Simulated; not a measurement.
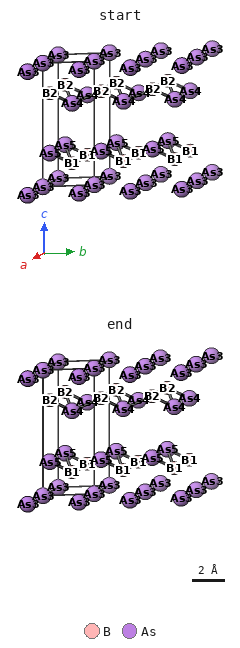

The structure of a crystal of B2As3 (built on the A-type sesquioxide_164 type) before (top) and after (bottom) a relaxation, at one scale.

A ball-and-stick model of the cell of the calculation, repeated 2 × 3 × 1 with one cell outlined, seen slightly off an axis.

Case: A-type sesquioxide type (P-3m1, No. 164).

Theory: DFT PBE, scalar-relativistic, plane waves, PAW.

Input
```yaml
crystal:
  lattice:
    - [3.3256635175, 0.0, 0.0]
    - [-1.6628317588, 2.8801090906, 0.0]
    - [0.0, 0.0, 7.9057143352]
  atoms:
    - { symbol: B, position: [0.3333333333, 0.6666666667, 0.2031525379] }
    - { symbol: B, position: [0.6666666667, 0.3333333333, 0.7968474621] }
    - { symbol: As, position: [0.0, 0.0, 0.0] }
    - { symbol: As, position: [0.3333333333, 0.6666666667, 0.6870850798] }
    - { symbol: As, position: [0.6666666667, 0.3333333333, 0.3129149202] }
basis:
  ecutwfc: 420
kpoints:
  mp_grid: { grid: [12, 12, 6] }
hamiltonian:
  xc: pbe
scf:
  occupations: { method: gaussian, width: 0.1 }
output:
  forces: true
  stress: true
  eigenvalues: true
relax:
  adjacent_minimum: "off"
  f_tol: 0.01
  max_steps: 80
  cell: { stress_tol: 0.05 }
```

Run as
```bash
dft run input.yaml --threads 1 --pin off --max-ram 2560MiB --backend cpu --events-out ev --progress --plain --runs-dir out
```

**What changed between the two?**

The largest moves relative to the cell, 0.025 Å, are those of B1 and B2. B2 goes along +c. By element the largest moves are B 0.025 Å, As 0.013 Å. The volume changes by +0.4 %, with a = b 3.326 → 3.307 Å (−0.6 %), c 7.906 → 8.028 Å (+1.6 %). The space group stays P-3m1 (No. 164). After 3 accepted moves (6 points after the start) the energy has fallen by 2.6 meV per atom. The largest force component goes from 0.18 to 0.00022 eV/Å. The pressure goes from −0.07 to 0.00 GPa. The line search rejected the trial steps at points 1, 4 of the run, counted from 0. At 1 point the geometry stayed and the basis and grid were re-selected for the new cell (energy shift of less than 0.05 meV per atom at most each time). Cost: 44 s on 1 thread of Intel(R) Xeon(R) 6975P-C (Granite Rapids), with other jobs on the host, peak memory 0.51 GiB.
